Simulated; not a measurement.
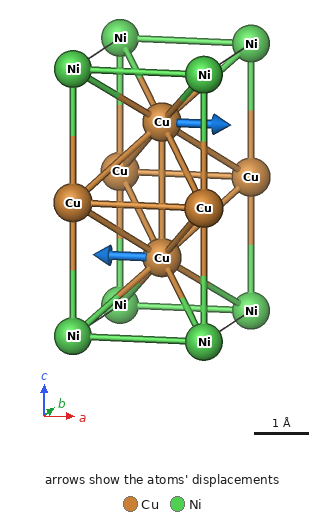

One vibrational mode of crystalline Cu3Ni (a generated structure) at the zone centre. Displacements are drawn as blue arrows; their common scale and sign are arbitrary. A ball-and-stick model of the cell of the calculation, seen slightly off an axis.

Computed with DFT PBE, scalar-relativistic, plane waves, PAW.

Input file:
```yaml
crystal:
  lattice:
    - [2.5461957188, 0.0, 0.0]
    - [0.0, 3.5832282277, 0.0]
    - [0.0, 0.0, 5.1066557614]
  atoms:
    - { symbol: Cu, position: [0.5, 0.5, 0.2463197231] }
    - { symbol: Cu, position: [0.0, 0.0, 0.5] }
    - { symbol: Cu, position: [0.5, 0.5, 0.7536802769] }
    - { symbol: Ni, position: [0.0, 0.0, 0.0] }
basis:
  ecutwfc: 420
kpoints:
  mp_grid: { grid: [20, 14, 10] }
hamiltonian:
  xc: pbe
scf:
  occupations: { method: fermi_dirac, width: 0.15 }
output:
  eigenvalues: true
phonons:
  method: dfpt
  eigenvectors: true
```

Command:
```bash
dft run input.yaml --threads 1 --pin off --max-ram 2560MiB --backend cpu --events-out ev --progress --plain --runs-dir out
```

The frequencies depend somewhat on the k-mesh and the smearing.

**Describe the mode and give its frequency.**

This is the B₂g mode at 3.74 THz, the lowest optical level, Raman-active by symmetry. The Cu (1c) and Ni atoms stay at rest; all motion is along a; atoms of one kind move against one another, with no net shift of their sublattice.

Timing: the PBE phonon run behind this took 17 min on one thread of AMD EPYC 9R45 (Zen 5), with a peak memory of 1.5 GiB. The host was shared with other jobs. The program was a development build.
